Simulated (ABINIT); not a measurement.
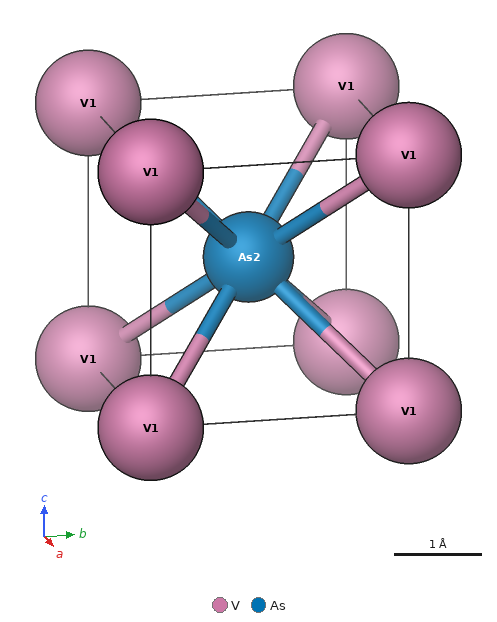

Fig. 1: The structure as given in the input (ball-and-stick view of the cell of the calculation, seen slightly off an axis; atoms are numbered from 1 in the order of the input). An atom can appear more than once, as a periodic image.

# Run report: VAs, geometry relaxation (part 1 of 4)

- system: VAs (Pm-3m, 2 atoms in the cell)
- method: Kohn-Sham DFT of a periodic cell, PBEsol, DFT+U, unnamed-code PAW PBE default generated set, frozen core, spin-polarised (ABINIT 10.8.3)

The structure was built on a prototype by a generator; it need not be a known phase.

### Output
```
.Version 10.8.3 of ABINIT
 Symmetries : space group Pm -3 m (#221); Bravais cP (primitive cubic)
================================================================================
 Values of the parameters that define the memory need of the present run
     intxc =       0    ionmov =       2      iscf =      17    lmnmax =      31
     lnmax =       9     mgfft =      24  mpssoang =       4    mqgrid =    3001
     natom =       2  nloc_mem =       2    nspden =       2   nspinor =       1
    nsppol =       2      nsym =      48    n1xccc =       1    ntypat =       2
    occopt =       3   xclevel =       2
       mpw =         723          nfft =       13824          nkpt =          20
 PAW method is used; the additional fine FFT grid is defined by:
   mgfftf=        32    nfftf =     32768
================================================================================
================================================================================

--------------------------------------------------------------------------------
------------- Echo of variables that govern the present computation ------------
--------------------------------------------------------------------------------
 -outvars: echo values of preprocessed input variables --------
            acell      1.0000000000E+00  1.0000000000E+00  1.0000000000E+00 Bohr
              amu      5.09415000E+01  7.49215900E+01
          chkprim           0
      chksymtnons           0
          dilatmx      1.08000000E+00
             ecut      1.54000000E+01 Hartree
           ecutsm      5.00000000E-01 Hartree
           ionmov           2
              ixc     -116133
            jpawu      2.57245255E-02  0.00000000E+00 Hartree
         kptrlatt        7    0    0      0    7    0      0    0    7
          kptrlen      4.05852133E+01
            lpawu           2      -1
            natom           2
            nband          19
            ngfft          24      24      24
          ngfftdg          32      32      32
             nkpt          20
           nspden           2
           nsppol           2
            nstep          80
             nsym          48
            ntime          50
           ntypat           2
           occopt           3
          optcell           2
        pawecutdg      3.08000000E+01 Hartree
          pawovlp     -1.0000000000E+00
         pawxcdev           0
           prtden           0
        prtebands           0
           prteig           0
            prtwf           0
            rprim      5.7978876202E+00  0.0000000000E+00  0.0000000000E+00
                       0.0000000000E+00  5.7978876202E+00  0.0000000000E+00
                       0.0000000000E+00  0.0000000000E+00  5.7978876202E+00
          spgroup         221
           spinat      0.0000000000E+00  0.0000000000E+00  2.0000000000E+00
                       0.0000000000E+00  0.0000000000E+00  0.0000000000E+00
           tolmxf      2.00000000E-05
           tolsym      1.00000000E-06
           tolvrs      1.00000000E-10
           tsmear      1.83747000E-03 Hartree
            typat      1  2
            upawu      1.65371950E-01  0.00000000E+00 Hartree
          usepawu           1
           useylm           1
           xangst      0.0000000000E+00  0.0000000000E+00  0.0000000000E+00
                       1.5340549990E+00  1.5340549990E+00  1.5340549990E+00
            xcart      0.0000000000E+00  0.0000000000E+00  0.0000000000E+00
                       2.8989438101E+00  2.8989438101E+00  2.8989438101E+00
             xred      0.0000000000E+00  0.0000000000E+00  0.0000000000E+00
                       5.0000000000E-01  5.0000000000E-01  5.0000000000E-01
            znucl       23.00000   33.00000

================================================================================

 chkinp: Checking input parameters for consistency.

================================================================================
== DATASET  1 ==================================================================

--- !DatasetInfo
iteration_state: {dtset: 1, }
dimensions: {natom: 2, nkpt: 20, mband: 19, nsppol: 2, nspinor: 1, nspden: 2, mpw: 723, }
cutoff_energies: {ecut:  15.4, pawecutdg:  30.8, }
electrons: {nelect:   2.80000000E+01, charge:   0.00000000E+00, occopt:   3.00000000E+00, tsmear:   1.83747000E-03, }
meta: {optdriver: 0, ionmov: 2, optcell: 2, iscf: 17, paral_kgb: 0, }
...

 Real(R)+Recip(G) space primitive vectors, cartesian coordinates (Bohr,Bohr^-1):
 R(1)=  5.7978876  0.0000000  0.0000000  G(1)=  0.1724766  0.0000000  0.0000000
 R(2)=  0.0000000  5.7978876  0.0000000  G(2)=  0.0000000  0.1724766  0.0000000
 R(3)=  0.0000000  0.0000000  5.7978876  G(3)=  0.0000000  0.0000000  0.1724766
 Unit cell volume ucvol=  1.9489890E+02 bohr^3
 Angles (23,13,12)=  9.00000000E+01  9.00000000E+01  9.00000000E+01 degrees

 Coarse grid specifications (used for wave-functions):

 getcut: wavevector=  0.0000  0.0000  0.0000  ngfft=  24  24  24
         ecut(hartree)=     17.963   => boxcut(ratio)=   2.16966

 Fine grid specifications (used for densities):

 getcut: wavevector=  0.0000  0.0000  0.0000  ngfft=  32  32  32
         ecut(hartree)=     35.925   => boxcut(ratio)=   2.04558

--- Pseudopotential description ------------------------------------------------
- pspini: atom type   1  psp file is ./V.GGA_PBE-dft.xml
 Pseudopotential format is: paw10
 basis_size (lnmax)=  9 (lmn_size= 31), orbitals=   0   0   0   1   1   2   2   2   3
 Spheres core radius: rc_sph= 2.63805767
 Shapefunction is NUMERIC type: directly read from atomic data file
 Radius for shape functions =  2.63805767
 Compensation charge density is not taken into account in XC energy/potential

- pspini: atom type   2  psp file is ./As.GGA_PBE-dft.xml
 Pseudopotential format is: paw10
 basis_size (lnmax)=  8 (lmn_size= 30), orbitals=   0   0   1   1   2   2   2   3
 Spheres core radius: rc_sph= 2.63805767
 Shapefunction is NUMERIC type: directly read from atomic data file
 Radius for shape functions =  2.63805767
 Compensation charge density is not taken into account in XC energy/potential

   2.03426232E+03                                ecore*ucvol(ha*bohr**3)
--------------------------------------------------------------------------------

 ******************************************
 DFT+U Method used: FLL
 ******************************************

================================================================================

=== [ionmov= 2] Broyden-Fletcher-Goldfarb-Shanno method (forces)
================================================================================

--- Iteration: ( 1/50) Internal Cycle: (1/1)
--------------------------------------------------------------------------------

---SELF-CONSISTENT-FIELD CONVERGENCE--------------------------------------------

--- !BeginCycle
iteration_state: {dtset: 1, itime: 1, icycle: 1, }
solver: {iscf: 17, nstep: 80, nline: 4, wfoptalg: 10, }
tolerances: {tolvrs: 1.00E-10, }
...

     iter   Etot(hartree)      deltaE(h)  residm     nres2   difmagsph maxmagsph
 ETOT  1  -184.85329296141    -1.849E+02 2.184E+00 1.168E+00 1.956E+00 1.956E+00
 ETOT  2  -185.71686811509    -8.636E-01 2.473E-01 2.979E+00 8.883E-02 1.992E+00
 ETOT  3  -185.71802679411    -1.159E-03 5.526E-02 2.757E-01 2.539E-01 2.246E+00
 ETOT  4  -185.72424673449    -6.220E-03 1.576E-02 1.990E-01 6.980E-02 2.315E+00
 ETOT  5  -185.73096423182    -6.717E-03 1.799E-02 5.902E-02 9.805E-02 2.413E+00
 ETOT  6  -185.73135230634    -3.881E-04 3.088E-03 5.548E-02 4.171E-02 2.455E+00
 ETOT  7  -185.73220224192    -8.499E-04 1.689E-03 3.593E-02 6.338E-02 2.518E+00
 ETOT  8  -185.73224357925    -4.134E-05 1.731E-03 1.584E-03 2.194E-02 2.540E+00
 ETOT  9  -185.73225553395    -1.195E-05 1.138E-03 9.270E-05 1.730E-03 2.542E+00
 ETOT 10  -185.73225582914    -2.952E-07 8.660E-04 2.037E-05 1.144E-03 2.542E+00
 ETOT 11  -185.73225591745    -8.831E-08 8.786E-04 1.670E-06 8.344E-04 2.543E+00
 ETOT 12  -185.73225592921    -1.176E-08 7.079E-04 4.606E-07 3.303E-05 2.543E+00
 ETOT 13  -185.73225592849     7.173E-10 5.848E-04 1.347E-07 5.410E-05 2.543E+00
 ETOT 14  -185.73225592986    -1.364E-09 5.218E-04 2.771E-08 9.849E-05 2.543E+00
 ETOT 15  -185.73225592990    -4.417E-11 3.614E-04 8.392E-09 1.139E-05 2.543E+00
 ETOT 16  -185.73225592993    -2.731E-11 3.566E-04 2.867E-10 1.560E-05 2.543E+00
 ETOT 17  -185.73225592994    -1.180E-11 2.164E-04 2.290E-10 5.135E-06 2.543E+00
 ETOT 18  -185.73225592994    -2.075E-12 2.316E-04 3.124E-11 1.978E-06 2.543E+00

 At SCF step   18       nres2   =  3.12E-11 < tolvrs=  1.00E-10 =>converged.

 Cartesian components of stress tensor (hartree/bohr^3)
  sigma(1 1)= -4.70518030E-04  sigma(3 2)=  0.00000000E+00
  sigma(2 2)= -4.70518030E-04  sigma(3 1)=  0.00000000E+00
  sigma(3 3)= -4.70518030E-04  sigma(2 1)=  0.00000000E+00

--- !ResultsGS
iteration_state: {dtset: 1, itime: 1, icycle: 1, }
comment   : Summary of ground state results
lattice_vectors:
- [  5.7978876,   0.0000000,   0.0000000, ]
- [  0.0000000,   5.7978876,   0.0000000, ]
- [  0.0000000,   0.0000000,   5.7978876, ]
lattice_lengths: [   5.79789,    5.79789,    5.79789, ]
lattice_angles: [ 90.000,  90.000,  90.000, ] # degrees, (23, 13, 12)
lattice_volume:   1.9489890E+02
convergence: {deltae: -2.075E-12, res2:  3.124E-11, residm:  2.316E-04, diffor: null, }
etotal    :  -1.85732256E+02
entropy   :   0.00000000E+00
fermie    :   2.50597933E-01
cartesian_stress_tensor: # hartree/bohr^3
- [ -4.70518030E-04,   0.00000000E+00,   0.00000000E+00, ]
- [  0.00000000E+00,  -4.70518030E-04,   0.00000000E+00, ]
- [  0.00000000E+00,   0.00000000E+00,  -4.70518030E-04, ]
pressure_GPa:   1.3843E+01
xred      :
- [  0.0000E+00,   0.0000E+00,   0.0000E+00,  V]
- [  5.0000E-01,   5.0000E-01,   5.0000E-01, As]
cartesian_forces: # hartree/bohr
- [ -0.00000000E+00,  -0.00000000E+00,  -0.00000000E+00, ]
- [ -0.00000000E+00,  -0.00000000E+00,  -0.00000000E+00, ]
force_length_stats: {min:   0.00000000E+00, max:   0.00000000E+00, mean:   0.00000000E+00, }
...

 Integrated electronic and magnetization densities in atomic spheres:
 ------------------------------------------------------------------------------------------------------------
 Radius=ratsph(iatom), smearing ratsm=  0.0000. Diff(up-dn)=approximate z local magnetic moment.
    Atom    Radius    up_density   dn_density  Total(up+dn)  Diff(up-dn)
    1  V   2.63806     7.426457     4.883522     12.309979     2.542936
    2 As   2.63806     7.143507     7.322471     14.465978    -0.178965
 ------------------------------------------------------------------------------------------------------------
  Sum:                14.569964    12.205993     26.775957     2.363971
 Total magnetization (from the atomic spheres):                2.363971
 Total magnetization (exact up - dn):                          2.493543

 ---------- DFT+U DATA ---------------------------------------------------

 ====== For Atom     1, occupations for correlated orbitals. lpawu =   2

 Atom   1. Occ. for lpawu and for spin  1 =   2.93465
 Atom   1. Occ. for lpawu and for spin  2 =   0.44282
 => On atom   1,  local Mag. for lpawu is       -2.491829

 == Occupation matrix for correlated orbitals:

 Occupation matrix for spin  1
     0.69740    0.00000    0.00000    0.00000    0.00000
     0.00000    0.69740    0.00000    0.00000    0.00000
     0.00000    0.00000    0.42123    0.00000    0.00000
     0.00000    0.00000    0.00000    0.69740    0.00000
     0.00000    0.00000    0.00000    0.00000    0.42123

 Occupation matrix for spin  2
     0.10962    0.00000    0.00000    0.00000    0.00000
     0.00000    0.10962    0.00000    0.00000    0.00000
     0.00000    0.00000    0.05698    0.00000    0.00000
     0.00000    0.00000    0.00000    0.10962    0.00000
     0.00000    0.00000    0.00000    0.00000    0.05698

---OUTPUT-----------------------------------------------------------------------

 Cartesian coordinates (xcart) [bohr]
  0.00000000000000E+00  0.00000000000000E+00  0.00000000000000E+00
  2.89894381010000E+00  2.89894381010000E+00  2.89894381010000E+00
 Reduced coordinates (xred)
  0.00000000000000E+00  0.00000000000000E+00  0.00000000000000E+00
  5.00000000000000E-01  5.00000000000000E-01  5.00000000000000E-01
 Cartesian forces (fcart) [Ha/bohr]; max,rms= 0.00000E+00 0.00000E+00 (free atoms)
 -0.00000000000000E+00 -0.00000000000000E+00 -0.00000000000000E+00
 -0.00000000000000E+00 -0.00000000000000E+00 -0.00000000000000E+00
 Gradient of E wrt nuclear positions in reduced coordinates (gred)
  0.00000000000000E+00  0.00000000000000E+00  0.00000000000000E+00
  0.00000000000000E+00  0.00000000000000E+00  0.00000000000000E+00
 Scale of Primitive Cell (acell) [bohr]
  1.00000000000000E+00  1.00000000000000E+00  1.00000000000000E+00
 Real space primitive translations (rprimd) [bohr]
  5.79788762020000E+00  0.00000000000000E+00  0.00000000000000E+00
  0.00000000000000E+00  5.79788762020000E+00  0.00000000000000E+00
  0.00000000000000E+00  0.00000000000000E+00  5.79788762020000E+00
 Unitary Cell Volume (ucvol) [Bohr^3]=  1.94898896262541E+02
 Angles (23,13,12)= [degrees]
  9.00000000000000E+01  9.00000000000000E+01  9.00000000000000E+01
 Lengths [Bohr]
  5.79788762020000E+00  5.79788762020000E+00  5.79788762020000E+00
 Stress tensor in cartesian coordinates (strten) [Ha/bohr^3]
 -4.70518029583172E-04  0.00000000000000E+00  0.00000000000000E+00
  0.00000000000000E+00 -4.70518029583145E-04  0.00000000000000E+00
  0.00000000000000E+00  0.00000000000000E+00 -4.70518029583117E-04
 Total energy (etotal) [Ha]= -1.85732255929944E+02

--- Iteration: ( 2/50) Internal Cycle: (1/1)
--------------------------------------------------------------------------------

---SELF-CONSISTENT-FIELD CONVERGENCE--------------------------------------------

--- !BeginCycle
iteration_state: {dtset: 1, itime: 2, icycle: 1, }
solver: {iscf: 17, nstep: 80, nline: 4, wfoptalg: 10, }
tolerances: {tolvrs: 1.00E-10, }
...

     iter   Etot(hartree)      deltaE(h)  residm     nres2   difmagsph maxmagsph
 ETOT  1  -185.78333443267    -1.858E+02 1.706E-02 1.625E+01 2.245E+00 2.245E+00
 ETOT  2  -185.76886278533     1.447E-02 2.390E-03 2.020E+01 7.226E-01 2.967E+00
 ETOT  3  -185.73693986319     3.192E-02 8.184E-03 3.114E-01 3.919E-01 2.576E+00
 ETOT  4  -185.73587784591     1.062E-03 6.099E-04 2.082E-01 1.145E-01 2.690E+00
 ETOT  5  -185.73584197289     3.587E-05 5.605E-04 8.458E-02 2.485E-02 2.715E+00
 ETOT  6  -185.73586500006    -2.303E-05 3.134E-04 2.956E-02 1.473E-03 2.716E+00
 ETOT  7  -185.73576909631     9.590E-05 1.902E-04 2.971E-03 6.007E-03 2.710E+00
 ETOT  8  -185.73576959540    -4.991E-07 8.307E-05 2.836E-04 7.358E-03 2.717E+00
 ETOT  9  -185.73577012113    -5.257E-07 3.434E-05 1.267E-05 2.129E-03 2.719E+00
 ETOT 10  -185.73577039241    -2.713E-07 3.113E-05 4.313E-06 1.132E-03 2.720E+00
 ETOT 11  -185.73577040268    -1.027E-08 6.466E-04 2.559E-06 1.450E-04 2.720E+00
 ETOT 12  -185.73577040332    -6.421E-10 3.276E-05 3.222E-08 1.118E-04 2.720E+00
 ETOT 13  -185.73577040349    -1.652E-10 2.593E-05 5.937E-09 1.596E-05 2.720E+00
 ETOT 14  -185.73577040355    -6.557E-11 2.390E-05 5.929E-10 3.054E-05 2.720E+00
 ETOT 15  -185.73577040355     0.000E+00 2.208E-05 2.727E-10 9.986E-07 2.720E+00
 ETOT 16  -185.73577040355    -1.108E-12 3.204E-05 4.851E-11 4.353E-06 2.720E+00

 At SCF step   16       nres2   =  4.85E-11 < tolvrs=  1.00E-10 =>converged.

 Cartesian components of stress tensor (hartree/bohr^3)
  sigma(1 1)= -3.58142828E-04  sigma(3 2)=  0.00000000E+00
  sigma(2 2)= -3.58142828E-04  sigma(3 1)=  0.00000000E+00
  sigma(3 3)= -3.58142828E-04  sigma(2 1)=  0.00000000E+00

--- !ResultsGS
iteration_state: {dtset: 1, itime: 2, icycle: 1, }
comment   : Summary of ground state results
lattice_vectors:
- [  5.8797279,   0.0000000,   0.0000000, ]
- [  0.0000000,   5.8797279,   0.0000000, ]
- [  0.0000000,   0.0000000,   5.8797279, ]
lattice_lengths: [   5.87973,    5.87973,    5.87973, ]
lattice_angles: [ 90.000,  90.000,  90.000, ] # degrees, (23, 13, 12)
lattice_volume:   2.0326925E+02
convergence: {deltae: -1.108E-12, res2:  4.851E-11, residm:  3.204E-05, diffor: null, }
etotal    :  -1.85735770E+02
entropy   :   0.00000000E+00
fermie    :   2.36089275E-01
cartesian_stress_tensor: # hartree/bohr^3
- [ -3.58142828E-04,   0.00000000E+00,   0.00000000E+00, ]
- [  0.00000000E+00,  -3.58142828E-04,   0.00000000E+00, ]
- [  0.00000000E+00,   0.00000000E+00,  -3.58142828E-04, ]
pressure_GPa:   1.0537E+01
xred      :
- [  0.0000E+00,   0.0000E+00,   0.0000E+00,  V]
- [  5.0000E-01,   5.0000E-01,   5.0000E-01, As]
cartesian_forces: # hartree/bohr
- [ -0.00000000E+00,  -0.00000000E+00,  -0.00000000E+00, ]
- [ -0.00000000E+00,  -0.00000000E+00,  -0.00000000E+00, ]
force_length_stats: {min:   0.00000000E+00, max:   0.00000000E+00, mean:   0.00000000E+00, }
...

 Integrated electronic and magnetization densities in atomic spheres:
 ------------------------------------------------------------------------------------------------------------
 Radius=ratsph(iatom), smearing ratsm=  0.0000. Diff(up-dn)=approximate z local magnetic moment.
    Atom    Radius    up_density   dn_density  Total(up+dn)  Diff(up-dn)
    1  V   2.63806     7.473322     4.753040     12.226363     2.720282
    2 As   2.63806     7.135619     7.265843     14.401462    -0.130225
```

Cost: the PBEsol+U cell relaxation behind this (2 atoms in its input) needed 6.4 min of wall time on one thread of Intel Xeon 6975P-C (Granite Rapids). The command was `abinit run.abi > log 2>&1`. The host was shared, so the time is rough.
